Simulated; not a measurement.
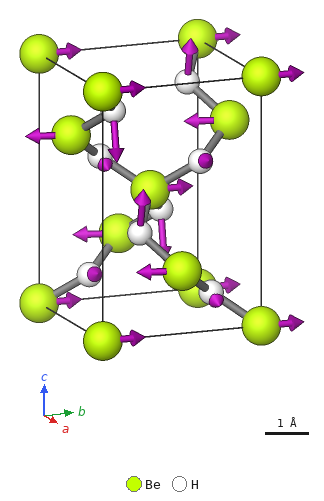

Phonons of solid BeH$_{2}$ (a generated structure), space group I-42d (No. 122), at the zone centre. The optical levels lie at 388 (×2), 501, 515 (×2), 670, 766, 1023, 1241 (×2), 1301, 1940, 1958 (×2), 1971 cm⁻¹. One mode is drawn. The purple arrows give the relative displacements of the atoms. Style: ball-and-stick. Shown: the conventional cell (2 times the calculation's cell), slightly off an axis. Lengths and directions refer to the drawn axes.

The calculation used an electronic-structure code, DFT PBE, scalar-relativistic, plane waves, PAW. Set-up: plane-wave cutoff 420 eV; k-point mesh 8 × 8 × 8; occupations fixed; no spin polarisation.

Frequencies are those without the non-analytic (LO–TO) term.

> To which level does it belong?

The level at 515 cm⁻¹. This is the E mode (doubly degenerate; one member of the set is drawn), optical level 3 of 11, counted from below, infrared- and Raman-active by symmetry. It mainly bends the Be–H bonds; the kinetic energy is shared as Be 79 %, H 21 %. Its infrared intensity is 2.3 (D/Å)²/amu for the set.

Timing: the PBE phonon run behind this took 25 min of wall time on one thread of Arm Neoverse V1, with a peak memory of 0.93 GiB. The command was `dft run input.yaml --threads 1 --pin off --max-ram 2560MiB --backend cpu --events-out ev --progress --plain --runs-dir out`. The host was shared, and the program was a development build.
